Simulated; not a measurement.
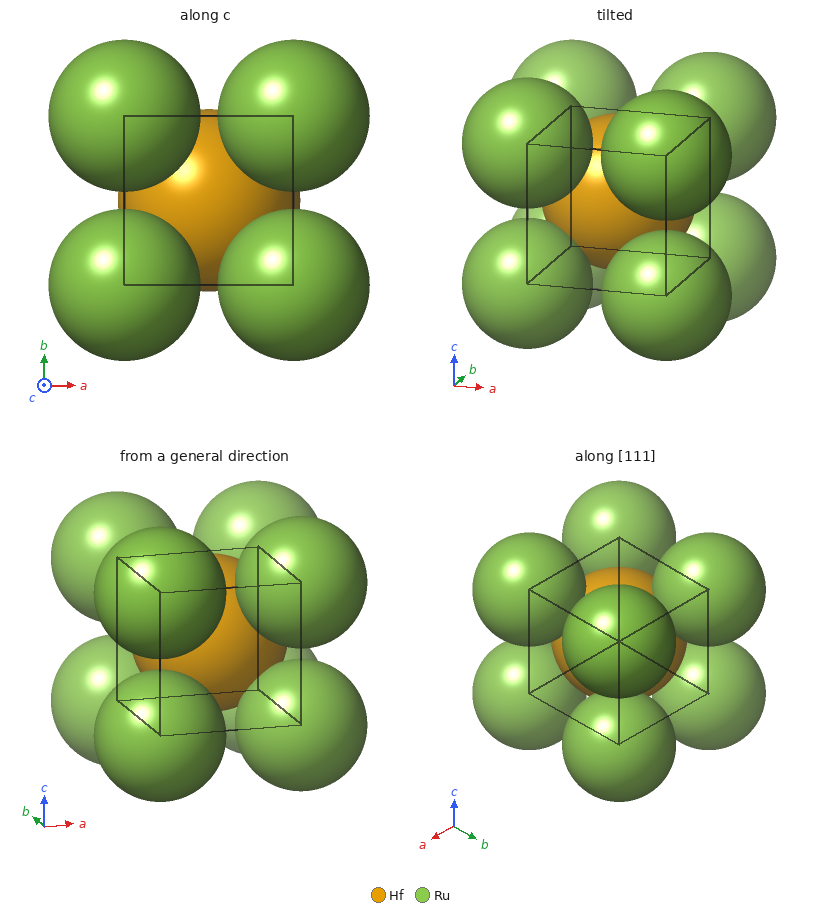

We look at a space-filling model of the crystal along the c axis, slightly off an axis, from a general direction and along [111]. The lines enclose the conventional unit cell; boundary atoms appear with their images.

Question: Which compound is drawn?

Answer: HfRu. The cell holds 1 Hf, 1 Ru, counting shared atoms by their share.

Question: What are the crystal system and the lattice centring?

Answer: Primitive tetragonal.

Question: Name the space group.

Answer: P4mm (No. 99), with Hf on 1b and Ru on 1a.

Its origin is a structure type known for this compound. The cell was then strained or its atoms displaced on purpose. It was the input of a calculation with the program.

At this level of theory the cell isn't at rest (force components up to 1.2 eV/Å), so its distances can differ from those at equilibrium, the more so the softer the solid.

Time and hardware: the PBE single point behind this (2 atoms in its input) took 8.8 s of wall time on 2 threads of Arm Neoverse V1, with a peak memory of 0.41 GiB. The host was shared, so the time is rough. The program was a development build.
